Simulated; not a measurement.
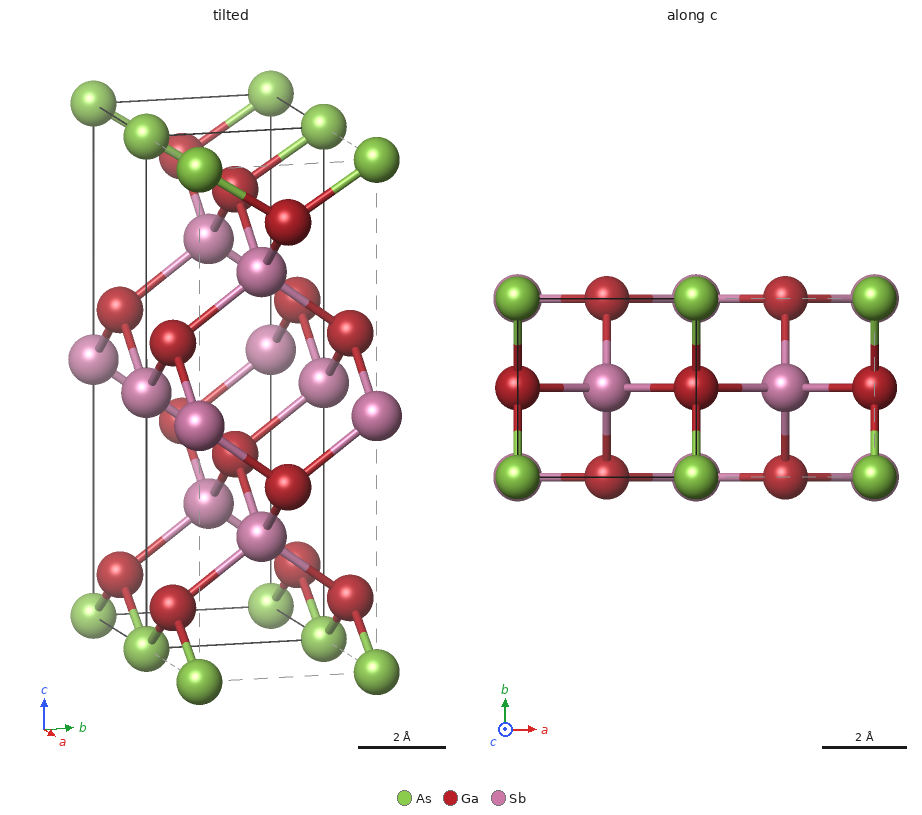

Structure drawing (ball-and-stick), viewed slightly off an axis and along the c axis. The picture spans 2×1×1 cells, one conventional unit cell being drawn with solid lines.

Ga4Sb3As, space group P-4m2 (No. 115), a = 4.26 Å, b = 4.26 Å, c = 12.01 Å, α = 90.00°, β = 90.00°, γ = 90.00°.

Setup: difference of finished runs, DFT, r2SCAN, plane waves, PAW; plane-wave cutoff 500 eV.

**Classify it as metallic or gapped, with the value.**

A semiconductor at this level, with a gap of 0.32 eV.

The structure was taken from a structure type filled with these elements by a generator (whether the compound takes this form wasn't checked). Earlier steps of the study, as a rule a relaxation of our own, may have changed the cell and positions, so they can lie some per cent off the listed ones. It was run through an electronic-structure code as a DFT input.
